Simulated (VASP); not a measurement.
## Optical-spectrum calculation of ZrN (part 3 of 3)

Continued. System: ZrN (2 atoms in the cell). Method: Kohn-Sham DFT of a periodic cell, PBEsol, VASP PAW PBE potentials, recommended, no spin polarisation (VASP 6.6.1); cutoff 520 eV, 20×20×20 k-mesh, fermi-dirac of 0.05 eV. The structure was built on a prototype by a generator; it need not be a known phase.

Geometry of the input (Å; fractional positions):
```
0.0000  2.2875  2.2875
2.2875  0.0000  2.2875
2.2875  2.2875  0.0000
Zr 0.0000  0.0000  0.0000
N  0.5000  0.5000  0.5000
```

### Parts of OUTCAR, continued
```
  frequency dependent IMAGINARY DIELECTRIC FUNCTION (independent particle, no local field effects) current-current
     E(ev)      X         Y         Z        XY        YZ        ZX
  --------------------------------------------------------------------------------------------------------------
     0.00000   151.99437   151.99437   151.99437     0.00000     0.00000    -0.00000
     1.27958     1.44136     1.44136     1.44136     0.00000     0.00000    -0.00000
     2.55917     1.09897     1.09897     1.09897    -0.00000     0.00000     0.00000
     3.83875     2.80334     2.80334     2.80334    -0.00000     0.00000     0.00000
     5.11834     7.28645     7.28645     7.28645    -0.00000    -0.00000    -0.00000
     6.39792     8.08045     8.08045     8.08045     0.00000    -0.00000    -0.00000
     7.67750     8.67954     8.67954     8.67954    -0.00000     0.00000    -0.00000
     8.95709     8.28215     8.28215     8.28215    -0.00000    -0.00000     0.00000
    10.23667     4.86262     4.86262     4.86262    -0.00000    -0.00000    -0.00000
    11.51626     2.15055     2.15055     2.15055    -0.00000    -0.00000    -0.00000
    12.79584     0.93135     0.93135     0.93135    -0.00000     0.00000     0.00000
    14.07543     0.95106     0.95106     0.95106     0.00000     0.00000    -0.00000
    15.35501     1.36604     1.36604     1.36604     0.00000     0.00000     0.00000
    16.63459     1.71044     1.71044     1.71044     0.00000     0.00000     0.00000
    17.91418     1.52397     1.52397     1.52397     0.00000     0.00000     0.00000
    19.19376     1.17177     1.17177     1.17177    -0.00000    -0.00000    -0.00000
    20.47335     0.71268     0.71268     0.71268    -0.00000    -0.00000    -0.00000
    21.75293     0.53948     0.53948     0.53948     0.00000     0.00000     0.00000
    23.03251     0.49357     0.49357     0.49357    -0.00000     0.00000    -0.00000
    24.31210     0.45971     0.45971     0.45971     0.00000    -0.00000     0.00000
    25.59168     0.36242     0.36242     0.36242     0.00000     0.00000     0.00000
    26.87127     0.58912     0.58912     0.58912     0.00000     0.00000     0.00000
    28.15085     1.40427     1.40427     1.40427    -0.00000     0.00000     0.00000
    29.43043     1.69422     1.69422     1.69422    -0.00000    -0.00000     0.00000
    30.71002     2.39134     2.39134     2.39134    -0.00000    -0.00000    -0.00000
    31.98960     2.15038     2.15038     2.15038    -0.00000    -0.00000    -0.00000
    33.26919     1.04072     1.04072     1.04072     0.00000    -0.00000    -0.00000
    34.54877     0.65327     0.65327     0.65327     0.00000    -0.00000     0.00000
    35.82836     0.32947     0.32947     0.32947    -0.00000     0.00000    -0.00000
    37.10794     0.25040     0.25040     0.25040     0.00000     0.00000    -0.00000
    38.38752     0.27651     0.27651     0.27651    -0.00000    -0.00000     0.00000
    39.66711     0.34483     0.34483     0.34483    -0.00000    -0.00000     0.00000
    40.94669     0.32741     0.32741     0.32741     0.00000     0.00000     0.00000
    42.22628     0.16281     0.16281     0.16281     0.00000     0.00000     0.00000
    43.50586     0.11792     0.11792     0.11792    -0.00000    -0.00000     0.00000
    44.78544     0.09462     0.09462     0.09462     0.00000     0.00000     0.00000
    46.06503     0.13571     0.13571     0.13571     0.00000    -0.00000    -0.00000
    47.34461     0.09989     0.09989     0.09989     0.00000    -0.00000    -0.00000
    48.62420     0.09212     0.09212     0.09212     0.00000     0.00000     0.00000
    49.90378     0.07752     0.07752     0.07752    -0.00000     0.00000    -0.00000
    51.18336     0.06690     0.06690     0.06690     0.00000    -0.00000     0.00000
    52.46295     0.06765     0.06765     0.06765     0.00000     0.00000     0.00000
    53.74253     0.10356     0.10356     0.10356    -0.00000    -0.00000     0.00000
    55.02212     0.08091     0.08091     0.08091     0.00000    -0.00000     0.00000
    56.30170     0.06041     0.06041     0.06041     0.00000     0.00000    -0.00000
    57.58129     0.03634     0.03634     0.03634     0.00000     0.00000    -0.00000
    58.86087     0.02916     0.02916     0.02916     0.00000    -0.00000     0.00000
    60.14045     0.02121     0.02121     0.02121     0.00000     0.00000    -0.00000
    61.42004     0.01714     0.01714     0.01714    -0.00000    -0.00000     0.00000
    62.69962     0.01852     0.01852     0.01852    -0.00000    -0.00000     0.00000
    63.97921     0.02136     0.02136     0.02136    -0.00000    -0.00000     0.00000
    65.25879     0.02258     0.02258     0.02258     0.00000     0.00000     0.00000
    66.53837     0.01711     0.01711     0.01711     0.00000    -0.00000     0.00000
    67.81796     0.01388     0.01388     0.01388     0.00000    -0.00000     0.00000
    69.09754     0.01197     0.01197     0.01197     0.00000     0.00000    -0.00000
    70.37713     0.00748     0.00748     0.00748    -0.00000    -0.00000    -0.00000
    71.65671     0.00658     0.00658     0.00658    -0.00000     0.00000     0.00000
    72.93629     0.00517     0.00517     0.00517    -0.00000     0.00000     0.00000
    74.21588     0.00590     0.00590     0.00590    -0.00000    -0.00000     0.00000
    75.49546     0.00908     0.00908     0.00908     0.00000     0.00000     0.00000
    76.77505     0.00744     0.00744     0.00744    -0.00000     0.00000     0.00000
    78.05463     0.00618     0.00618     0.00618     0.00000     0.00000     0.00000
    79.33422     0.00573     0.00573     0.00573     0.00000     0.00000     0.00000
    80.61380     0.00754     0.00754     0.00754    -0.00000     0.00000    -0.00000
    81.89338     0.00799     0.00799     0.00799     0.00000     0.00000     0.00000
    83.17297     0.00377     0.00377     0.00377    -0.00000    -0.00000    -0.00000
    84.45255     0.00174     0.00174     0.00174     0.00000     0.00000     0.00000
    85.73214     0.00113     0.00113     0.00113    -0.00000    -0.00000     0.00000
    87.01172     0.00128     0.00128     0.00128     0.00000     0.00000    -0.00000
    88.29130     0.00152     0.00152     0.00152    -0.00000    -0.00000    -0.00000
    89.57089     0.00159     0.00159     0.00159    -0.00000    -0.00000    -0.00000
    90.85047     0.00191     0.00191     0.00191    -0.00000    -0.00000    -0.00000
    92.13006     0.00092     0.00092     0.00092    -0.00000    -0.00000     0.00000
    93.40964     0.00081     0.00081     0.00081    -0.00000    -0.00000     0.00000
    94.68922     0.00085     0.00085     0.00085    -0.00000     0.00000    -0.00000
    95.96881     0.00104     0.00104     0.00104    -0.00000    -0.00000     0.00000
    97.24839     0.00074     0.00074     0.00074    -0.00000    -0.00000     0.00000
    98.52798     0.00102     0.00102     0.00102    -0.00000     0.00000     0.00000
    99.80756     0.00080     0.00080     0.00080    -0.00000    -0.00000     0.00000
   101.08715     0.00086     0.00086     0.00086    -0.00000    -0.00000     0.00000
   102.36673     0.00093     0.00093     0.00093     0.00000     0.00000    -0.00000
   103.64631     0.00098     0.00098     0.00098     0.00000     0.00000    -0.00000
   104.92590     0.00045     0.00045     0.00045     0.00000     0.00000    -0.00000
   106.20548     0.00012     0.00012     0.00012     0.00000    -0.00000    -0.00000
   107.48507     0.00002     0.00002     0.00002     0.00000     0.00000    -0.00000
   108.76465     0.00002     0.00002     0.00002     0.00000     0.00000    -0.00000
   110.04423     0.00001     0.00001     0.00001     0.00000     0.00000    -0.00000
   111.32382     0.00001     0.00001     0.00001     0.00000     0.00000    -0.00000
   112.60340     0.00001     0.00001     0.00001     0.00000    -0.00000    -0.00000
   113.88299     0.00001     0.00001     0.00001     0.00000    -0.00000    -0.00000
   115.16257     0.00001     0.00001     0.00001     0.00000    -0.00000    -0.00000
   116.44215     0.00001     0.00001     0.00001     0.00000    -0.00000    -0.00000
   117.72174     0.00001     0.00001     0.00001     0.00000    -0.00000    -0.00000
   119.00132     0.00001     0.00001     0.00001     0.00000    -0.00000    -0.00000
   120.28091     0.00001     0.00001     0.00001     0.00000    -0.00000    -0.00000
   121.56049     0.00001     0.00001     0.00001     0.00000    -0.00000    -0.00000
   122.84008     0.00001     0.00001     0.00001     0.00000    -0.00000    -0.00000
   124.11966     0.00001     0.00001     0.00001     0.00000    -0.00000    -0.00000
   125.39924     0.00001     0.00001     0.00001     0.00000    -0.00000    -0.00000
   126.67883     0.00000     0.00000     0.00000     0.00000    -0.00000    -0.00000

  frequency dependent      REAL DIELECTRIC FUNCTION (independent particle, no local field effects) current-current
     E(ev)        X           Y           Z          XY          YZ          ZX
  --------------------------------------------------------------------------------------------------------------
     0.00000   -45.54402   -45.54402   -45.54402    -0.00000    -0.00000     0.00000
     1.27958     6.02749     6.02749     6.02749    -0.00000    -0.00000     0.00000
     2.55917     7.54956     7.54956     7.54956    -0.00000    -0.00000     0.00000
     3.83875     8.91410     8.91410     8.91410    -0.00000    -0.00000     0.00000
     5.11834     9.25064     9.25064     9.25064     0.00000     0.00000    -0.00000
     6.39792     4.77697     4.77697     4.77697    -0.00000    -0.00000    -0.00000
     7.67750     2.58613     2.58613     2.58613    -0.00000    -0.00000    -0.00000
     8.95709     0.02984     0.02984     0.02984    -0.00000    -0.00000    -0.00000
    10.23667    -3.25513    -3.25513    -3.25513    -0.00000    -0.00000     0.00000
    11.51626    -2.78596    -2.78596    -2.78596     0.00000     0.00000     0.00000
    12.79584    -0.89154    -0.89154    -0.89154     0.00000     0.00000     0.00000
    14.07543     0.22644     0.22644     0.22644     0.00000     0.00000    -0.00000
    15.35501     0.49936     0.49936     0.49936    -0.00000     0.00000    -0.00000
    16.63459     0.33173     0.33173     0.33173    -0.00000    -0.00000    -0.00000
    17.91418     0.12844     0.12844     0.12844    -0.00000    -0.00000     0.00000
    19.19376     0.13659     0.13659     0.13659    -0.00000    -0.00000    -0.00000
    20.47335     0.03942     0.03942     0.03942     0.00000     0.00000     0.00000
    21.75293     0.44658     0.44658     0.44658    -0.00000    -0.00000    -0.00000
    23.03251     0.76344     0.76344     0.76344     0.00000     0.00000     0.00000
    24.31210     0.82301     0.82301     0.82301     0.00000    -0.00000     0.00000
    25.59168     1.26559     1.26559     1.26559     0.00000    -0.00000    -0.00000
    26.87127     1.68453     1.68453     1.68453    -0.00000    -0.00000     0.00000
    28.15085     1.46695     1.46695     1.46695    -0.00000    -0.00000    -0.00000
    29.43043     1.49590     1.49590     1.49590     0.00000    -0.00000    -0.00000
    30.71002     0.78368     0.78368     0.78368     0.00000     0.00000    -0.00000
    31.98960    -0.43018    -0.43018    -0.43018     0.00000     0.00000     0.00000
    33.26919    -0.63314    -0.63314    -0.63314    -0.00000    -0.00000     0.00000
    34.54877    -0.36763    -0.36763    -0.36763     0.00000     0.00000     0.00000
    35.82836    -0.13308    -0.13308    -0.13308     0.00000     0.00000     0.00000
    37.10794     0.10456     0.10456     0.10456     0.00000    -0.00000     0.00000
    38.38752     0.35211     0.35211     0.35211    -0.00000    -0.00000     0.00000
    39.66711     0.29295     0.29295     0.29295    -0.00000     0.00000     0.00000
    40.94669     0.22084     0.22084     0.22084    -0.00000    -0.00000    -0.00000
    42.22628     0.29064     0.29064     0.29064    -0.00000    -0.00000    -0.00000
    43.50586     0.39795     0.39795     0.39795    -0.00000     0.00000     0.00000
    44.78544     0.45203     0.45203     0.45203    -0.00000    -0.00000     0.00000
    46.06503     0.52312     0.52312     0.52312    -0.00000     0.00000    -0.00000
    47.34461     0.52212     0.52212     0.52212    -0.00000     0.00000    -0.00000
    48.62420     0.54422     0.54422     0.54422     0.00000    -0.00000     0.00000
    49.90378     0.58449     0.58449     0.58449    -0.00000    -0.00000     0.00000
    51.18336     0.61845     0.61845     0.61845     0.00000     0.00000     0.00000
    52.46295     0.66369     0.66369     0.66369    -0.00000    -0.00000     0.00000
    53.74253     0.65521     0.65521     0.65521    -0.00000    -0.00000    -0.00000
    55.02212     0.64517     0.64517     0.64517     0.00000     0.00000    -0.00000
    56.30170     0.65729     0.65729     0.65729    -0.00000     0.00000     0.00000
    57.58129     0.67298     0.67298     0.67298    -0.00000     0.00000     0.00000
    58.86087     0.69677     0.69677     0.69677    -0.00000    -0.00000     0.00000
    60.14045     0.71844     0.71844     0.71844    -0.00000     0.00000     0.00000
    61.42004     0.73900     0.73900     0.73900    -0.00000    -0.00000     0.00000
    62.69962     0.75337     0.75337     0.75337    -0.00000     0.00000     0.00000
    63.97921     0.76964     0.76964     0.76964    -0.00000     0.00000    -0.00000
    65.25879     0.76983     0.76983     0.76983    -0.00000     0.00000     0.00000
    66.53837     0.78029     0.78029     0.78029    -0.00000     0.00000     0.00000
    67.81796     0.79044     0.79044     0.79044     0.00000     0.00000     0.00000
    69.09754     0.79841     0.79841     0.79841    -0.00000     0.00000     0.00000
    70.37713     0.80753     0.80753     0.80753     0.00000     0.00000     0.00000
    71.65671     0.81939     0.81939     0.81939    -0.00000     0.00000     0.00000
    72.93629     0.82692     0.82692     0.82692    -0.00000     0.00000     0.00000
    74.21588     0.83524     0.83524     0.83524    -0.00000     0.00000     0.00000
    75.49546     0.84199     0.84199     0.84199    -0.00000     0.00000     0.00000
    76.77505     0.84525     0.84525     0.84525    -0.00000     0.00000     0.00000
    78.05463     0.85033     0.85033     0.85033    -0.00000     0.00000     0.00000
    79.33422     0.85727     0.85727     0.85727    -0.00000     0.00000     0.00000
    80.61380     0.86191     0.86191     0.86191    -0.00000     0.00000    -0.00000
    81.89338     0.86384     0.86384     0.86384     0.00000     0.00000    -0.00000
    83.17297     0.86716     0.86716     0.86716     0.00000     0.00000     0.00000
    84.45255     0.87280     0.87280     0.87280    -0.00000     0.00000     0.00000
    85.73214     0.87858     0.87858     0.87858    -0.00000     0.00000     0.00000
    87.01172     0.88331     0.88331     0.88331     0.00000     0.00000     0.00000
    88.29130     0.88706     0.88706     0.88706    -0.00000     0.00000     0.00000
    89.57089     0.89086     0.89086     0.89086     0.00000     0.00000     0.00000
    90.85047     0.89418     0.89418     0.89418    -0.00000    -0.00000     0.00000
    92.13006     0.89723     0.89723     0.89723    -0.00000     0.00000     0.00000
    93.40964     0.90081     0.90081     0.90081    -0.00000     0.00000     0.00000
    94.68922     0.90411     0.90411     0.90411    -0.00000     0.00000     0.00000
    95.96881     0.90649     0.90649     0.90649    -0.00000     0.00000     0.00000
    97.24839     0.90941     0.90941     0.90941    -0.00000     0.00000     0.00000
    98.52798     0.91196     0.91196     0.91196    -0.00000     0.00000     0.00000
    99.80756     0.91423     0.91423     0.91423    -0.00000     0.00000     0.00000
   101.08715     0.91673     0.91673     0.91673    -0.00000     0.00000     0.00000
   102.36673     0.91885     0.91885     0.91885    -0.00000     0.00000     0.00000
   103.64631     0.92083     0.92083     0.92083    -0.00000     0.00000     0.00000
   104.92590     0.92254     0.92254     0.92254    -0.00000     0.00000     0.00000
   106.20548     0.92476     0.92476     0.92476    -0.00000     0.00000     0.00000
   107.48507     0.92692     0.92692     0.92692    -0.00000     0.00000     0.00000
   108.76465     0.92888     0.92888     0.92888    -0.00000     0.00000     0.00000
   110.04423     0.93072     0.93072     0.93072    -0.00000     0.00000     0.00000
   111.32382     0.93248     0.93248     0.93248    -0.00000     0.00000     0.00000
   112.60340     0.93415     0.93415     0.93415    -0.00000     0.00000     0.00000
   113.88299     0.93576     0.93576     0.93576    -0.00000     0.00000     0.00000
   115.16257     0.93731     0.93731     0.93731    -0.00000     0.00000     0.00000
   116.44215     0.93879     0.93879     0.93879    -0.00000     0.00000     0.00000
   117.72174     0.94022     0.94022     0.94022    -0.00000     0.00000     0.00000
   119.00132     0.94160     0.94160     0.94160    -0.00000     0.00000     0.00000
   120.28091     0.94292     0.94292     0.94292    -0.00000     0.00000     0.00000
   121.56049     0.94420     0.94420     0.94420    -0.00000     0.00000     0.00000
   122.84008     0.94544     0.94544     0.94544    -0.00000     0.00000     0.00000
   124.11966     0.94663     0.94663     0.94663    -0.00000     0.00000     0.00000
   125.39924     0.94778     0.94778     0.94778    -0.00000     0.00000     0.00000
   126.67883     0.94890     0.94890     0.94890    -0.00000     0.00000     0.00000
```

### CONTCAR
```
ZrN
   1.00000000000000
     0.0000000000000000    2.2875000000000001    2.2875000000000001
     2.2875000000000001    0.0000000000000000    2.2875000000000001
     2.2875000000000001    2.2875000000000001    0.0000000000000000
  Zr              N
     1     1
Direct
     0.0000000000000000    0.0000000000000000    0.0000000000000000
     0.5000000000000000    0.5000000000000000    0.5000000000000000

  0.00000000E+00  0.00000000E+00  0.00000000E+00
  0.00000000E+00  0.00000000E+00  0.00000000E+00
```

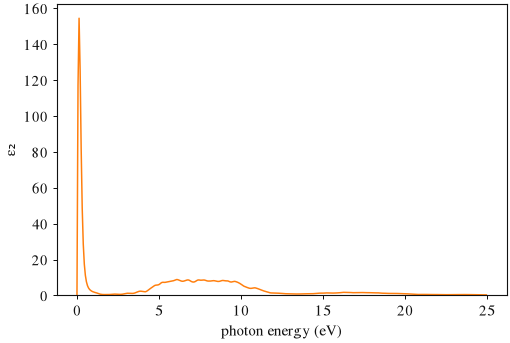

*Imaginary part of the dielectric function (first component that the program prints).*

The highest peak, 154.5, lies at 0.13 eV.

### Key numbers

```tsv
quantity	value
outcome	converged
space group (tolerance 0.01 Å)	Fm-3m (225)
electrons treated	17
free energy	−21.5507 eV
Fermi energy of the self-consistent step	11.928 eV
gap on the k-point mesh	none (metallic)
pressure	−3.52 GPa
largest force (length of the vector)	under 0.001 eV/Å
wall time	72 s
peak memory	0.45 GiB
```

### Notes

The cell holds an odd number of electrons but the run has no spin polarisation.

Hardware used: one MPI rank of Intel Xeon 6975P-C (Granite Rapids). The host was shared with other jobs.
